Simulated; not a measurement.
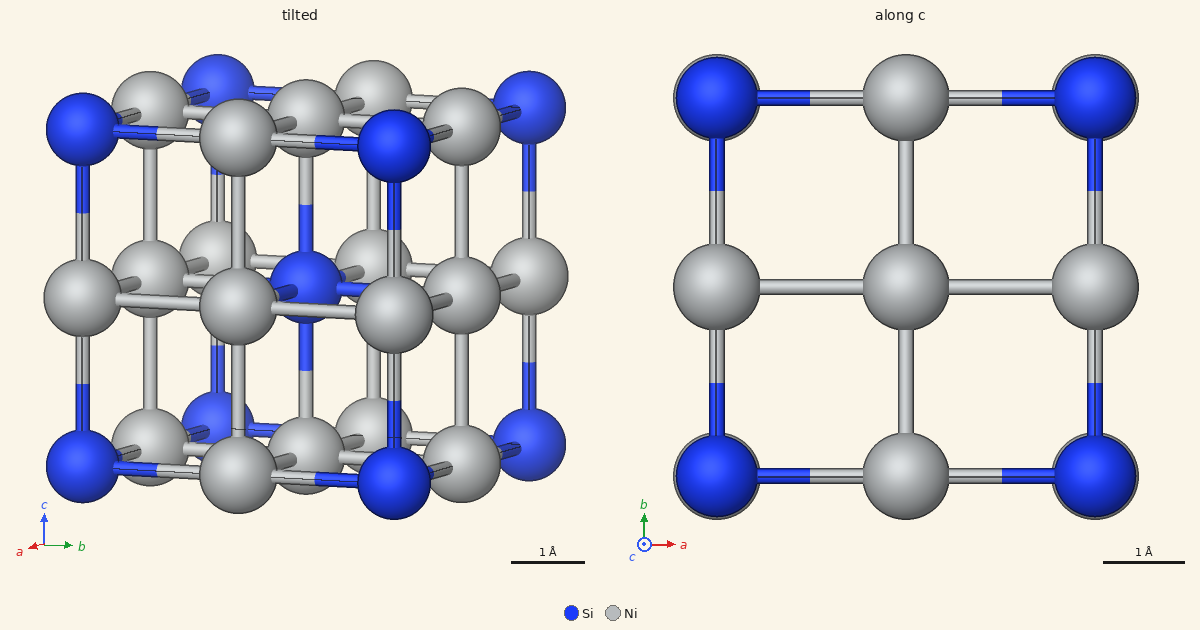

The figure gives a ball-and-stick picture of the atoms, viewed slightly off an axis and along the c axis. Atoms at the boundary of the conventional unit cell (the box) are drawn once for each face, edge or corner they touch. Cell: a = 4.67 Å, b = 4.67 Å, c = 4.67 Å, α = 90.00°, β = 90.00°, γ = 90.00°.

The cell started as a random cell made by a generator, so it need not be a real form of the compound. Earlier steps of the study, as a rule a relaxation of our own, may have changed the cell and positions, so they can lie some per cent off the listed ones. The program was used for an electronic-structure calculation on it.

> Give a description of the structure.

Formula: SiNi₃. The space group is Im-3m (No. 229); the lattice is body-centred cubic. The cell comprises 2 formula units: 2 Si, 6 Ni. Si is linked to six Ni in an octahedral arrangement at about 2.3 Å. Each Ni has four Ni and two Si in an octahedral arrangement (about 2.3 Å to Ni, 2.3 Å to Si). The bonds build a three-dimensional framework.

Theory: DFT PBE, scalar-relativistic, plane waves, PAW. Numerical settings: plane-wave cutoff 420 eV, k-points about 0.14 Å⁻¹ apart, Gaussian smearing of 0.1 eV, no spin polarisation (a spin-restricted run, not always the ground state).

> Does it come out as a metal, or with a gap?

A metal: bands cross the Fermi level.

> How charged are the atoms, by the Bader scheme?

Si +0.45 e; Ni -0.15 e.

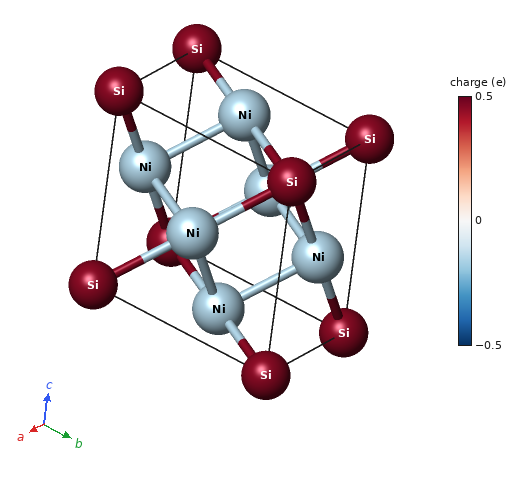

The atoms coloured by those charges. The run's cell of 4 atoms is drawn, so axes and origin can differ from the first picture.

> Do the forces and the stress vanish for this geometry?

Yes. All forces vanish to within 0.01 eV/Å. The pressure is 0.0 GPa, close to zero.

A run of the PBE single point behind this (4 atoms in its input) took 58 s of wall time on one thread of Arm Neoverse V1, with a peak memory of 0.46 GiB. Command: `dft run input.yaml --threads 1 --pin off --max-ram 2560MiB --backend cpu --events-out ev --progress --plain --runs-dir out`. The host was shared, so the time is rough. The program was a development build.
